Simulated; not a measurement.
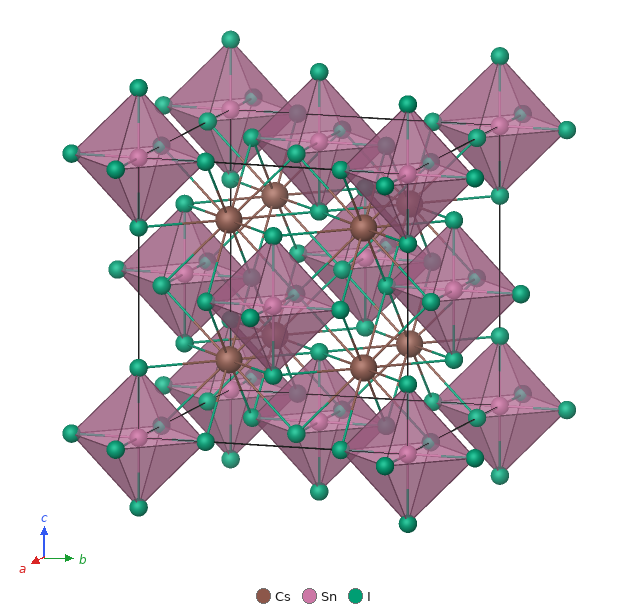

Structure drawing (polyhedral), viewed slightly off an axis. The conventional unit cell is outlined; an atom on or near a face, edge or corner is repeated at each equivalent position. A few atoms beyond the faces are included.

Cell constants: a = 11.630 Å, b = 11.630 Å, c = 11.630 Å, α = 90.00°, β = 90.00°, γ = 90.00°.

The composition is Cs2SnI6.

What are the crystal system and the lattice centring?

Face-centred cubic.

What surrounds each I atom?

Each I has four Cs and one Sn in a distorted square pyramidal arrangement (about 4.1 Å to Cs, 2.9 Å to Sn).

What polyhedra appear, and what do they share?

The polyhedra are SnI6 octahedra; they share no atoms with one another.

Origin of the cell: a structure as deposited in the Crystallography Open Database. Earlier steps of the study may have refined or changed the cell and positions. An electronic-structure calculation with the program was run on it.

Timing: the run behind this (9 atoms in its input) took 4.7 s (wall time) on 4 threads of Intel Xeon 6975P-C (Granite Rapids), with a peak memory of 1.3 GiB. The host was shared, so the time is rough. The program was a development build.
